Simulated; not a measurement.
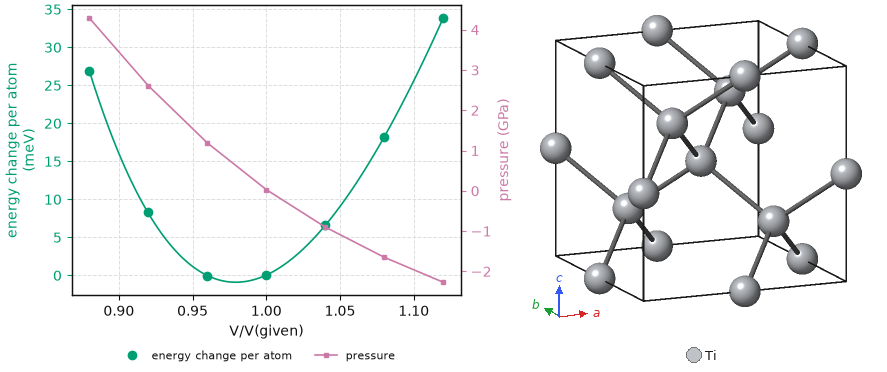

The plot gives the computed energy change per atom and pressure against V/V(given) for Ti, space group Fd-3m (No. 227). The conventional cell is drawn beside the plot.

The given structure:
```
CELL_PARAMETERS angstrom
0.00000 2.91158 2.91158
2.91158 0.00000 2.91158
2.91158 2.91158 0.00000
ATOMIC_POSITIONS crystal
Ti 0.12500 0.12500 0.12500
Ti 0.87500 0.87500 0.87500
```

Computed with an electronic-structure code: plane-wave DFT, scalar-relativistic PAW made under PBE with cores redone for the functional, no dispersion; the given relaxed cell is scaled uniformly, energy at zero smearing counts from the unscaled cell, pressure at the given Fermi-Dirac smearing is positive in compression. Level: RPBE, no spin polarisation.

- wave cutoff: 420 eV
- smearing width: 0.1 eV
- k mesh: 11×11×11

V(given) is 24.68 Å³/atom; the printed pressures vanish at a volume slightly off the minimum of the energy fit, as a finite basis (Pulay stress) and smearing make them.

**What equilibrium volume and bulk modulus follow from the curve?**

A third-order Birch–Murnaghan fit gives V0 = 24.17 Å³/atom, B0 = 29 GPa and B′ = 4.9.

**What does the pressure do across the range?**

It falls from 4.29 GPa at V/V(given) 0.88 to −2.27 GPa at 1.12, and changes sign near 1.00.

The computed values:

| V/V(given) | energy change per atom (meV) | pressure (GPa) |
| --- | --- | --- |
| 0.88 | 26.85 | 4.29 |
| 0.92 | 8.27 | 2.61 |
| 0.96 | −0.10 | 1.19 |
| 1.00 | 0.00 | 0.03 |
| 1.04 | 6.62 | −0.90 |
| 1.08 | 18.25 | −1.65 |
| 1.12 | 33.82 | −2.27 |

Cost: 7 timed runs behind this (RPBE equation of state; inputs of 2 atoms) took 0.99 to 1.6 s of wall time each (median 1.2 s), on 2 threads of Arm Neoverse V2. The hosts were shared, so the times are rough. The program was a development build.
